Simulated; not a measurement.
# TlSbTe$_{2}$: one change and its effect

System: TlSbTe$_{2}$ (R-3m, 4 atoms in the cell).
Method of run 1: DFT, LDA, plane waves, PAW, no spin polarisation.

The structure was built on a prototype by a generator; it need not be a known phase. The geometry comes from this level: PBE. Text and figures count atoms from 1; the logs count them from 0 in places.

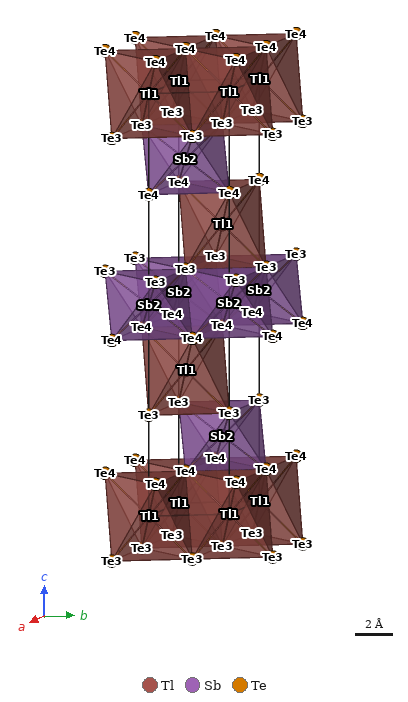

**Figure 1.** The input geometry (polyhedral view of the cell 3 times as large as that of the calculation, set on its symmetry axes, seen slightly off an axis; polyhedra are completed across the faces of the cell; atoms are numbered from 1 in the order of the input).

### The input, run 1
```yaml
crystal:
  lattice:
    - [2.2513830315, 1.2998365993, 7.9219749537]
    - [-2.2513830315, 1.2998365993, 7.9219749537]
    - [0.0, -2.5996731986, 7.9219749537]
  atoms:
    - { symbol: Tl, position: [1.0, 0.0, 0.0] }
    - { symbol: Sb, position: [0.5, 0.5, 0.5] }
    - { symbol: Te, position: [0.2389772842, 0.2389772842, 0.2389772842] }
    - { symbol: Te, position: [0.7610227158, 0.7610227158, 0.7610227158] }
kpoints:
  mp_grid: { grid: [6, 6, 6] }
hamiltonian:
  xc: lda
scf:
  occupations: { method: fermi_dirac, width: 0.02 }
relax:
  f_tol: 0.005
  cell: {}
```

Command:
```bash
dft run input.yaml --threads 2 --pin off --max-ram 2211MiB --backend cpu --events-out ev --progress --plain --runs-dir out
```

Hardware: 2 threads of Intel Xeon @ 2.70GHz, 189 GiB of memory available, shared host.

### Output, shortened to warnings, some set-up lines, iterations and results (run 1)
```
Basis set: ecut = 420 eV, 2727 PW (Γ), FFT grids on a1−a3, a2−a3, a3
Symmetry: 12 space group operations
k-points: 32 of 216
Initial density: superposition of atomic densities (neutral atoms: chi_scale 0, normalization atom), corrected by the library's trained network
[...]
SCF iter   1: F=—  HF=-31137.424430 eV  |F-HF|=—  |Δ(HF+E_count)|=         —  Δρ=4.81e-3  dr2=2.14e-2  ethr=1.77e-3  ⟨swp⟩=8.6  Hψ=5093  notcnv=0  defer=1
SCF iter   2: F=—  HF=-31137.413125 eV  |F-HF|=—  |Δ(HF+E_count)|=   1.13e-2  Δρ=2.35e-3  dr2=4.07e-3  ethr=3.56e-5  ⟨swp⟩=2.3  Hψ=2036  notcnv=0  defer=44
SCF iter   3: F=—  HF=-31137.411866 eV  |F-HF|=—  |Δ(HF+E_count)|=   1.26e-3  Δρ=4.22e-4  dr2=2.60e-4  ethr=6.79e-6  ⟨swp⟩=2.8  Hψ=2132  notcnv=0  defer=44
SCF iter   4: F=—  HF=-31137.411790 eV  |F-HF|=—  |Δ(HF+E_count)|=   7.59e-5  Δρ=1.31e-4  dr2=3.05e-5  ethr=4.34e-7  ⟨swp⟩=2.0  Hψ=1738  notcnv=0  defer=44
SCF iter   5: F=—  HF=-31137.411787 eV  |F-HF|=—  |Δ(HF+E_count)|=   2.64e-6  Δρ=2.56e-5  dr2=1.37e-6  ethr=5.08e-8  ⟨swp⟩=2.0  Hψ=1331  notcnv=0  defer=44
[... 42 lines ...]
SCF iter   4: F=—  HF=-31137.575607 eV  |F-HF|=—  |Δ(HF+E_count)|=   3.99e-9  Δρ=1.05e-6  dr2=1.81e-9  ethr=4.88e-11  ⟨swp⟩=2.0  Hψ=1532  notcnv=0
SCF iter   5: F=—  HF=-31137.575607 eV  |F-HF|=—  |Δ(HF+E_count)|=  4.37e-10  Δρ=2.78e-7  dr2=8.47e-11  ethr=3.01e-12  ⟨swp⟩=3.0  Hψ=2098  notcnv=0
SCF iter   6: F=-31137.575607 eV  HF=-31137.575607 eV  |F-HF|=2.18e-11  |Δ(HF+E_count)|=  1.09e-11  Δρ=5.82e-8  dr2=4.81e-12  ethr=1.00e-12  ⟨swp⟩=5.0  Hψ=3883  notcnv=0
SCF 7 converged in 6 iterations: F = -31137.575607 eV  dr2 = 4.81e-12
relax step   7: F+E_penalty+E_count = -31137.57560655 eV  Δ(F+E_penalty+E_count) = +2.679e-3 eV  max|allowed force component| = 3.103e-3 eV/Å  Δτ_max = 0.0000 Å  P = -0.006 …
basis re-selected at this cell: Δ(F+E_penalty+E_count) = +2.679e-3 eV, ΔP = -0.010 GPa vs the last step (what re-selecting the basis moved, of the pressure what is left beyond the Pulay correction that the steps carried, after the strain that the cell walked since its last selection, with what the …
SCF converged after 6 iterations
Free energy (F): -31137.575607 eV
Harris-Foulkes:  -31137.575607 eV  (|F-HF|=2.18e-11)
Internal energy: -31137.575572 eV  (E = F + TS)
E sigma→0 (E₀):  -31137.575589 eV
Entropy (-TS):   -0.000035 eV (-0.009 meV/atom)
Fermi energy:    9.325863 eV
--- Per-component energies (eV) ---
  E_band       = -692.925729
  E_kinetic    = 905.362489
  E_local      = -5086.823263  (includes V_loc(G=0)·N_el)
  E_nonlocal   = 77.698234
  E_hartree    = 2696.787155
  E_xc         = -615.698936
  E_vxc        = -451.493052  (∫ρ·V_xc dr)
  E_paw        = -23312.411841  (= ΣΔE_a)
  E_vpaw       = -1531.244088  (= ΣTr[D̂ρ^β])
  E_aug_tail   = -0.000354  (compensation charges beyond the density's cutoff)
  E_ewald      = -5804.263640
  E_core_change = 1.774585  (= ΣΔE_core)
  E_smearing   = -0.000035  (= −TS)
  E_closure    = 0.000000  (closes the sum)
  Σ components = -31137.575607   (vs F -31137.575607, Δ=0.00e0)
--- Forces (eV/Å), atoms counted from 1 ---
  atom   1  Tl    -0.00000000     0.00000000     0.00000000
  atom   2  Sb    -0.00000000     0.00000000     0.00000000
  atom   3  Te     0.00000000    -0.00000000     0.00310301
  atom   4  Te    -0.00000000     0.00000000    -0.00310301
  max |Σ_I F_I| component: 8.41e-30 eV/Å
--- Stress (GPa, compression-positive) ---
       -0.004124       0.000000       0.000000
        0.000000      -0.004124      -0.000000
        0.000000      -0.000000      -0.010686
  P = ⅓ Tr σ = -0.0063 GPa (-0.063 kbar)
--- Relaxed structure (6 steps of the walk, 6 accepted, 1 SCFs on fresh bases) ---
  F+E_penalty+E_count = -31137.57560655 eV   max|allowed force component| = 3.103e-3 eV/Å   (the final SCF, on the basis selected at the relaxed cell)
  cell:  # Å, volume = 125.1436 Å³
    - [2.1938669429331807, 1.266629670068693, 7.505806173316456]
[...]
```

Run 2 used a changed input.

### The two runs side by side

| quantity | run 1 | run 2 |
| --- | --- | --- |
| outcome | converged | converged |
| free energy per atom (eV) | −7784.3939 | −7987.0931 |
| pressure (GPa) | −0.01 | −0.01 |
| volume per atom (Å³) | 31.29 | 34.18 |
| largest force (eV/Å) | 0.003 | 0.001 |
| SCF iterations | 38 | 27 |
| irreducible k-points | 32 | 32 |
| wall time (shared host) | 39 s | 77 s |

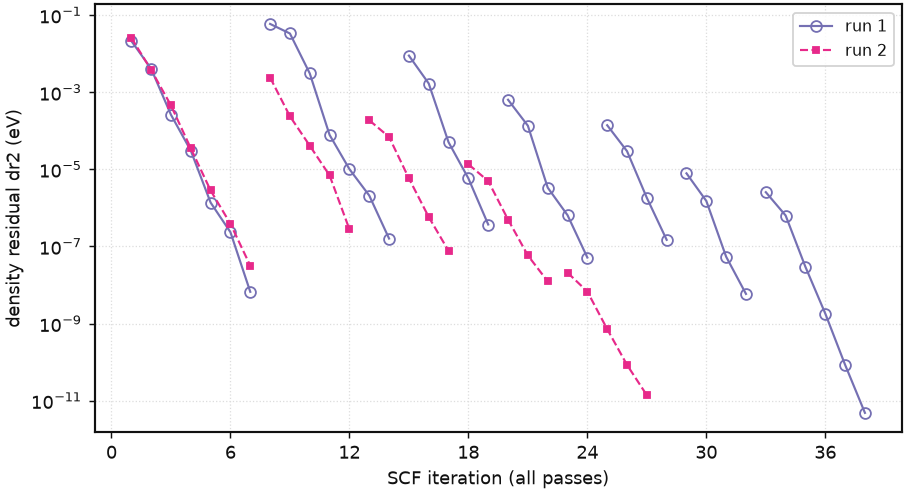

**Figure 2.** Convergence of the two runs: density residual dr2 against the SCF iteration. A break in a curve parts two SCF passes. Run 1 takes 38 iterations in all, and run 2 takes 27.

What was changed in the input?

The change (lines with − go, lines with + come):
```diff
-  xc: lda
+  xc: r2scan
```

The total energies belong to different methods, so their difference says nothing on which is more stable or more accurate. The volume per atom goes from 31.29 to 34.18 Å³. The functional changes from LDA to r2SCAN. The SCF takes 27 iterations over all geometry steps against 38. The default cutoff goes from 420 to 500 eV with the change. On the same kind of shared host run 2 took about 2 times as long.

### Output, shortened to warnings, some set-up lines, iterations and results (run 2)
```
Basis set: ecut = 500 eV, 3539 PW (Γ), FFT grids on a1−a3, a2−a3, a3, exchange–correlation on 144×144×256 points (64 copies of the dense FFT grid, shifted against one another)
Symmetry: 12 space group operations
k-points: 32 of 216
Initial density: superposition of atomic densities (neutral atoms: chi_scale 0, normalization atom), corrected by the library's trained network
[...]
SCF iter   1: F=—  HF=-31948.364678 eV  |F-HF|=—  |Δ(HF+E_count)|=         —  Δρ=4.66e-3  dr2=2.58e-2  dr2_τ=5.34e-3  ethr=1.77e-3  ⟨swp⟩=9.1  Hψ=5324  notcnv=0
SCF iter   2: F=—  HF=-31948.366931 eV  |F-HF|=—  |Δ(HF+E_count)|=   2.25e-3  Δρ=1.84e-3  dr2=3.78e-3  dr2_τ=3.93e-4  ethr=4.30e-5  ⟨swp⟩=2.9  Hψ=2105  notcnv=0  defer=44
SCF iter   3: F=—  HF=-31948.367233 eV  |F-HF|=—  |Δ(HF+E_count)|=   3.03e-4  Δρ=6.08e-4  dr2=4.55e-4  dr2_τ=1.56e-5  ethr=6.30e-6  ⟨swp⟩=2.0  Hψ=1716  notcnv=0  defer=12
SCF iter   4: F=—  HF=-31948.367433 eV  |F-HF|=—  |Δ(HF+E_count)|=   1.99e-4  Δρ=1.42e-4  dr2=3.50e-5  dr2_τ=1.92e-6  ethr=7.58e-7  ⟨swp⟩=2.0  Hψ=1528  notcnv=0  defer=12
SCF iter   5: F=—  HF=-31948.367416 eV  |F-HF|=—  |Δ(HF+E_count)|=   1.66e-5  Δρ=4.72e-5  dr2=2.82e-6  dr2_τ=6.29e-8  ethr=5.83e-8  ⟨swp⟩=2.0  Hψ=2067  notcnv=0  defer=12
[... 27 lines ...]
SCF iter   3: F=—  HF=-31948.372397 eV  |F-HF|=—  |Δ(HF+E_count)|=   1.81e-8  Δρ=7.49e-7  dr2=7.17e-10  dr2_τ=7.96e-11  ethr=1.12e-11  ⟨swp⟩=2.0  Hψ=1647  notcnv=0
SCF iter   4: F=—  HF=-31948.372397 eV  |F-HF|=—  |Δ(HF+E_count)|=  6.26e-10  Δρ=2.43e-7  dr2=8.46e-11  dr2_τ=3.13e-12  ethr=1.20e-12  ⟨swp⟩=2.5  Hψ=1963  notcnv=0
SCF iter   5: F=-31948.372397 eV  HF=-31948.372397 eV  |F-HF|=1.46e-11  |Δ(HF+E_count)|=  7.28e-11  Δρ=7.75e-8  dr2=1.38e-11  dr2_τ=2.42e-13  ethr=1.00e-12  ⟨swp⟩=5.0  …
SCF 5 converged in 5 iterations: F = -31948.372397 eV  dr2 = 1.38e-11
relax step   5: F+E_penalty+E_count = -31948.37239687 eV  Δ(F+E_penalty+E_count) = +1.524e-4 eV  max|allowed force component| = 8.909e-4 eV/Å  Δτ_max = 0.0000 Å  P = -0.011 …
basis re-selected at this cell: Δ(F+E_penalty+E_count) = +1.524e-4 eV, ΔP = -0.001 GPa vs the last step (what re-selecting the basis moved, of the pressure what is left beyond the Pulay correction that the steps carried, after the strain that the cell walked since its last selection, with what the …
SCF converged after 5 iterations
Free energy (F): -31948.372397 eV
Harris-Foulkes:  -31948.372397 eV  (|F-HF|=1.46e-11)
Internal energy: -31948.372395 eV  (E = F + TS)
E sigma→0 (E₀):  -31948.372396 eV
Entropy (-TS):   -0.000002 eV (-0.000 meV/atom)
Fermi energy:    8.367374 eV
--- Per-component energies (eV) ---
  E_band       = -785.112685
  E_kinetic    = 897.854815
  E_local      = -5415.091747  (includes V_loc(G=0)·N_el)
  E_nonlocal   = 58.866180
  E_hartree    = 2843.256308
  E_xc         = -575.970003
  E_vxc        = -482.150073  (∫ρ·V_xc dr)
  E_paw        = -24163.418232  (= ΣΔE_a)
  E_vpaw       = -1563.750492  (= ΣTr[D̂ρ^β])
  E_aug_tail   = -0.000059  (compensation charges beyond the density's cutoff)
  E_vtau       = 32.646067  (kinetic-family band-sum trace: ∫τ·v_τ [+ j·A + Jᵃ·Aᵃ] dr)
  E_ewald      = -5595.985165
  E_core_change = 2.115509  (= ΣΔE_core)
  E_smearing   = -0.000002  (= −TS)
  E_closure    = 0.000000  (closes the sum)
  Σ components = -31948.372397   (vs F -31948.372397, Δ=0.00e0)
--- Forces (eV/Å), atoms counted from 1 ---
  atom   1  Tl    -0.00000000    -0.00000000    -0.00000000
  atom   2  Sb    -0.00000000     0.00000000     0.00000000
  atom   3  Te     0.00000000     0.00000000     0.00089087
  atom   4  Te     0.00000000    -0.00000000    -0.00089087
  max |Σ_I F_I| component: 2.63e-30 eV/Å
--- Stress (GPa, compression-positive) ---
       -0.005793       0.000000       0.000000
        0.000000      -0.005793      -0.000000
        0.000000      -0.000000      -0.021421
  P = ⅓ Tr σ = -0.0110 GPa (-0.110 kbar)
--- Relaxed structure (4 steps of the walk, 4 accepted, 1 SCFs on fresh bases) ---
  F+E_penalty+E_count = -31948.37239687 eV   max|allowed force component| = 8.909e-4 eV/Å   (the final SCF, on the basis selected at the relaxed cell)
  cell:  # Å, volume = 136.7020 Å³
    - [2.234557554759411, 1.2901224057600578, 7.903168293477004]
    - [-2.234557554759411, 1.2901224057600578, 7.903168293477004]
    - [-5.659307687476235e-34, -2.5802448115201164, 7.903168293477004]
[...]
```

For both runs: Spin–orbit coupling is left out, which matters for Tl.
